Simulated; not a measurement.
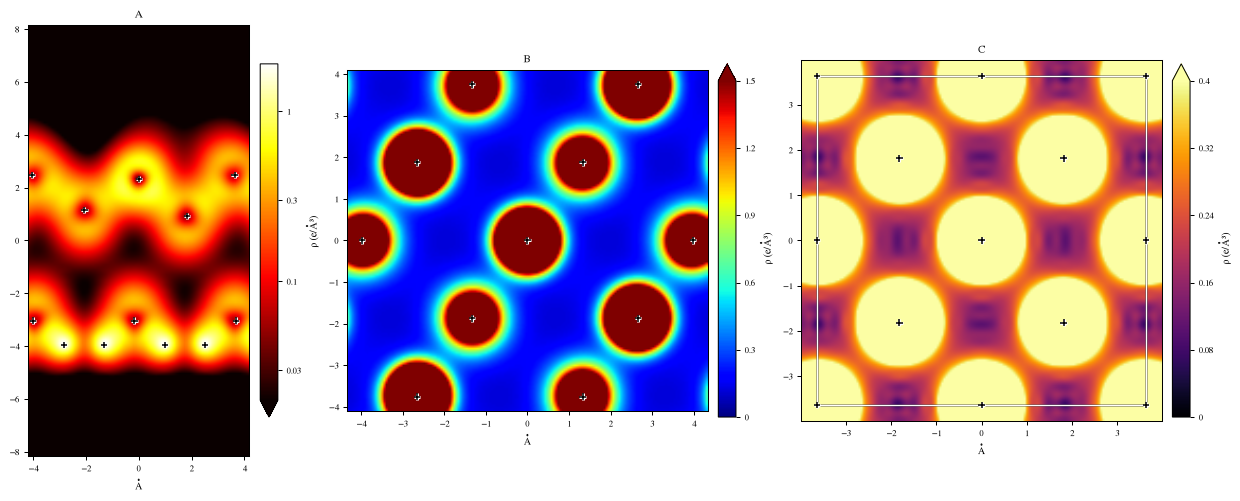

The valence electron density of 3 systems, each on a plane through atoms (crosses mark nuclei in the plane).

All numbers below come from an electronic-structure code, DFT PBE, scalar-relativistic, plane waves, PAW.

System 1: Cu, the (100) plane of the calculation cell. Space group Fm-3m; a generated structure, not necessarily the stable one; computed without spin polarisation.

```
Cu
1.0
     7.25941    0.00000    0.00000
     0.00000    7.25941    0.00000
     0.00000    0.00000    7.25941
Cu
32
Direct
  0.50000 0.00000 0.00000
  0.75000 0.25000 0.00000
  0.75000 0.00000 0.25000
  0.00000 0.00000 0.00000
  0.25000 0.25000 0.00000
  0.50000 0.50000 0.00000
  0.75000 0.75000 0.00000
  0.25000 0.00000 0.25000
  0.50000 0.25000 0.25000
  0.75000 0.50000 0.25000
  0.50000 0.00000 0.50000
  0.75000 0.25000 0.50000
  0.75000 0.00000 0.75000
  0.00000 0.50000 0.00000
  0.25000 0.75000 0.00000
  0.00000 0.25000 0.25000
  0.25000 0.50000 0.25000
  0.50000 0.75000 0.25000
  0.00000 0.00000 0.50000
  0.25000 0.25000 0.50000
  0.50000 0.50000 0.50000
  0.75000 0.75000 0.50000
  0.25000 0.00000 0.75000
  0.50000 0.25000 0.75000
  0.75000 0.50000 0.75000
  0.00000 0.75000 0.25000
  0.00000 0.50000 0.50000
  0.25000 0.75000 0.50000
  0.00000 0.25000 0.75000
  0.25000 0.50000 0.75000
  0.50000 0.75000 0.75000
  0.00000 0.75000 0.75000
```

System 2: Si₂₃PH₈ (slab), the (010) plane of the calculation cell, a cut from vacuum to vacuum. Computed without spin polarisation.

```xyz
32
Lattice="7.6806 0.0000 0.0000 0.0000 7.6806 0.0000 0.0000 0.0000 22.8087" Properties=species:S:1:pos:R:3 pbc="T T T"
Si    0.6120    7.5930   15.3487
Si    1.0442    3.7935   14.4151
Si    2.8616    7.6714   14.5752
Si    3.1833    3.8556   15.4039
Si    0.0549    1.7687   13.8887
P     0.1596    5.8164   13.7888
Si    3.7234    2.0352   13.9140
Si    3.7918    5.6515   13.9336
Si    1.9112    1.9224   12.3982
Si    1.9965    5.7906   12.3724
Si    5.7303    1.9199   12.6278
Si    5.7822    5.7435   12.6005
Si    1.9018    0.0192   11.0524
Si    1.9258    3.8436   11.0773
Si    5.7458    0.0040   11.2194
Si    5.7839    3.8231   11.2055
Si    7.6338    0.0005    9.7663
Si    7.6671    3.8408    9.7658
Si    3.8600    7.6752    9.7697
Si    3.8756    3.8448    9.7751
Si    0.0000    1.9201    8.4201
Si    0.0000    5.7604    8.4201
Si    3.8403    1.9201    8.4201
Si    3.8403    5.7604    8.4201
H     6.5206    1.9201    7.5000
H     1.1600    1.9201    7.5000
H     6.5206    5.7604    7.5000
H     1.1600    5.7604    7.5000
H     2.6803    1.9201    7.5000
H     5.0003    1.9201    7.5000
H     2.6803    5.7604    7.5000
H     5.0003    5.7604    7.5000
```

System 3: Zr₁₆N₁₅ (cell with a defect), the (100) plane of the calculation cell. Computed without spin polarisation.

```
Zr N
1.0
    -4.59511    4.59511    4.59511
     4.59511   -4.59511    4.59511
     4.59511    4.59511   -4.59511
Zr N
16 15
Cartesian
  4.5951 2.2976 -2.2976
  4.5951 0.0000 0.0000
  4.5951 -2.2976 2.2976
  2.2976 4.5951 -2.2976
  0.0000 0.0000 0.0000
  2.2976 2.2976 0.0000
  2.2976 0.0000 2.2569
  4.5951 2.2976 2.2976
  6.8927 2.2569 0.0000
  0.0406 4.5951 0.0000
  0.0000 2.2976 2.2976
  2.2976 4.5951 2.2976
  4.5545 4.5951 0.0000
  2.2976 2.3382 4.5951
  -2.2976 4.5951 2.3382
  -2.2976 2.2976 4.5951
  2.2976 6.8847 -2.2896
  2.2976 4.5951 0.0000
  -0.0080 2.3055 4.5951
  2.2976 2.3055 2.2896
  4.5871 4.5951 2.3055
  0.0079 6.9006 0.0000
  2.2976 0.0000 0.0000
  0.0079 4.5952 2.3055
  2.2975 6.8847 2.2896
  6.8927 0.0000 0.0000
  0.0080 2.2896 0.0000
  2.2976 2.3055 -2.2896
  4.5872 4.5951 -2.3055
  4.5872 2.2896 0.0000
  4.6031 0.0000 2.2896
```

Q: Match each panel to its system.

A: Panel A is system 2, Si₂₃PH₈: the plane holds P, Si and H. Si–H (1.48 Å): the density is about 0.74 e/Å³ at the midpoint. Panel B is system 3, Zr₁₆N₁₅: the plane holds Zr and N. Zr–N (2.30 Å): ρ at the midpoint is about 0.45 e/Å³. Panel C is system 1, Cu: the plane holds Cu. Cu–Cu (2.57 Å): ρ is about 0.26 e/Å³ halfway.

Wall time of the runs: PBE relaxation (32 atoms), 81 s on 8 threads; PBE cell relaxation (2 runs, 31 to 32 atoms), 58 s to 1.8 min each on 4 to 8 threads. They ran on various AMD EPYC and Intel Xeon processors. Launch command of the longest: `dft run input.yaml --threads 8 --pin off --max-ram 16384MiB --backend cpu --events-out ev --progress --plain --runs-dir out`. This isn't a like-for-like benchmark. The hosts were shared, and the program was a development build.
